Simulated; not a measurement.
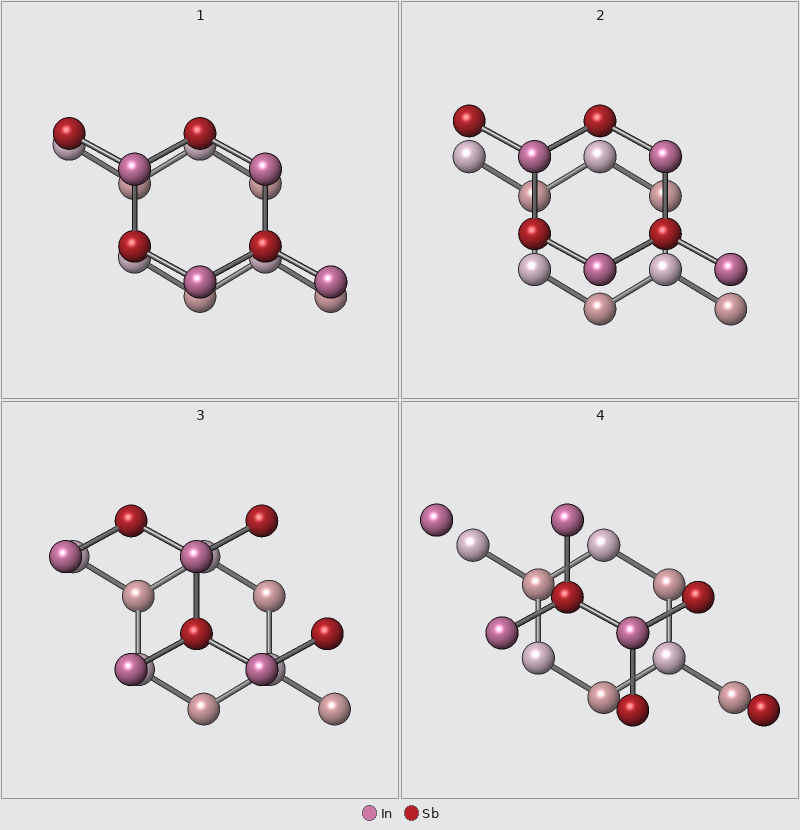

A bilayer of two InSb sheets of the honeycomb type, the upper one turned by 180 degrees about the normal (4 atoms in the cell). 
- The upper layer of a bilayer is slid over the lower one; relaxed at each slide: nothing; the origin of the map has Sb4 above In1; the distance between the facing planes is held at 4.35 Å.
- Places are given modulo a cell vector. The map is drawn in real space over the plane of the slide.
- The scan uses a 9 × 9 grid; 19 points were computed and 62 follow by symmetry.
- Energies are in mJ/m², from the lowest grid point.
- At a held distance the lowest stacking need not be the one that binds best once the distance relaxes.
- These are results of an electronic-structure code, DFT PBE+D3(BJ), scalar-relativistic, plane waves, PAW, not measurements. Settings: cutoff 420 eV, k-mesh 6×6×1, gaussian smearing 0.05 eV, no spin polarisation.

The numbered pictures are structures from this grid. They are seen from 5° off the normal. The lower layer is drawn fainter.

Question: Which is the most stable, and how do the others follow?

Answer: 1, at (0/9, 0/9) of the cell vectors: 0.0 mJ/m²; 2, at (1/9, 2/9) of the cell vectors: 7.6 mJ/m²; 3, at (5/9, 2/9) of the cell vectors: 17.8 mJ/m²; 4, at (4/9, 4/9) of the cell vectors: 21.2 mJ/m².

The map, with the structures marked:

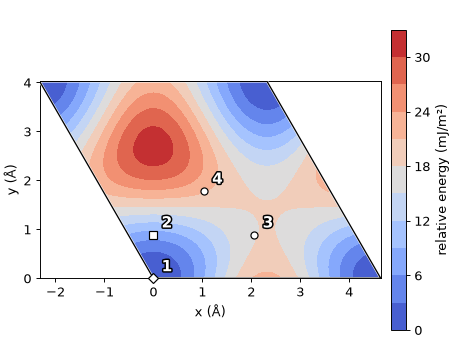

In the figure: filled contours, the outline of one cell of the plane. Between grid points the surface is interpolated.

PAW datasets: the set soft_1.

Run time: the run behind this (4 atoms in its input) took 5.8 min of wall time on one thread of Intel Xeon Platinum 8259CL (Skylake/Cascade Lake). Command: `dft run input.yaml --threads 1 --pin off --max-ram 3072MiB --backend cpu --events-out ev --progress --plain --runs-dir out`. The host was shared with other jobs. The program was a development build.
